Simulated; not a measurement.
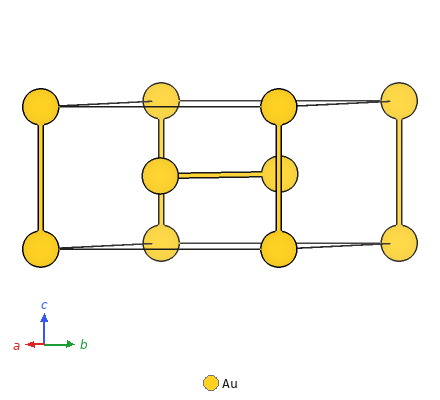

The structure; the drawing may span several cells.

Given this structure, the geometry relaxed with the program, DFT, RPBE, plane waves (420 eV) with PAW, scalar-relativistic; the starting structure was generated, so it need not be a known form of this composition, written in its standard cell:

```cif
data_structure
_symmetry_space_group_name_H-M 'P6/mmm'
_symmetry_Int_Tables_number 191
_cell_length_a 4.7868
_cell_length_b 4.7868
_cell_length_c 2.8608
_cell_angle_alpha 90.000
_cell_angle_beta 90.000
_cell_angle_gamma 120.000
_cell_volume 56.77
loop_
_atom_site_label
_atom_site_type_symbol
_atom_site_symmetry_multiplicity
_atom_site_Wyckoff_symbol
_atom_site_fract_x
_atom_site_fract_y
_atom_site_fract_z
_atom_site_occupancy
Au1 Au 1 a 0.00000 0.00000 0.00000 1
Au2 Au 2 d 0.33333 0.66667 0.50000 1
```

Predict the [001] zone-axis pattern (200 kV, kinematic, B = 0.8 Å²).

The spots form a hexagonal net with both shortest vectors at d = 2.39 Å, 60.0° apart. They are 2 -1 0 and 1 1 0. The pattern has symmetry 6mm. Reflections such as 0 1 0, 1 -1 0, 1 0 0 are allowed by the space group alone, but for these atoms absent or too weak to see.

Strongest reflections with d > 0.80 Å, one of each family (|F|² from tabulated Gaussian fits of the electron scattering factors, times a small damping for the curvature of the Ewald sphere):

| hkl | d (Å) | I (strongest = 100) |
| --- | --- | --- |
| 2 -1 0 | 2.393 | 100 |
| 3 0 0 | 1.382 | 36 |
| 4 -2 0 | 1.197 | 25 |
| 5 -1 0 | 0.905 | 10 |
| 6 -3 0 | 0.798 | 6 |

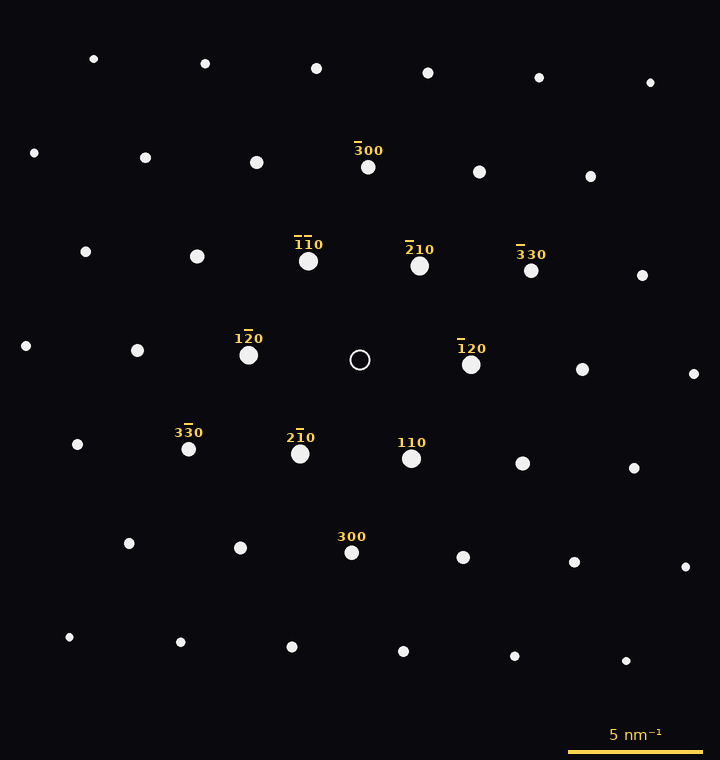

Calculated pattern, seen from the source side with [001] pointing towards the source.

Timing: the RPBE relaxation behind this (3 atoms in its input) took 20 s (wall time) on 2 threads of Arm Neoverse N1. The host was shared with other jobs. The program was a development build.
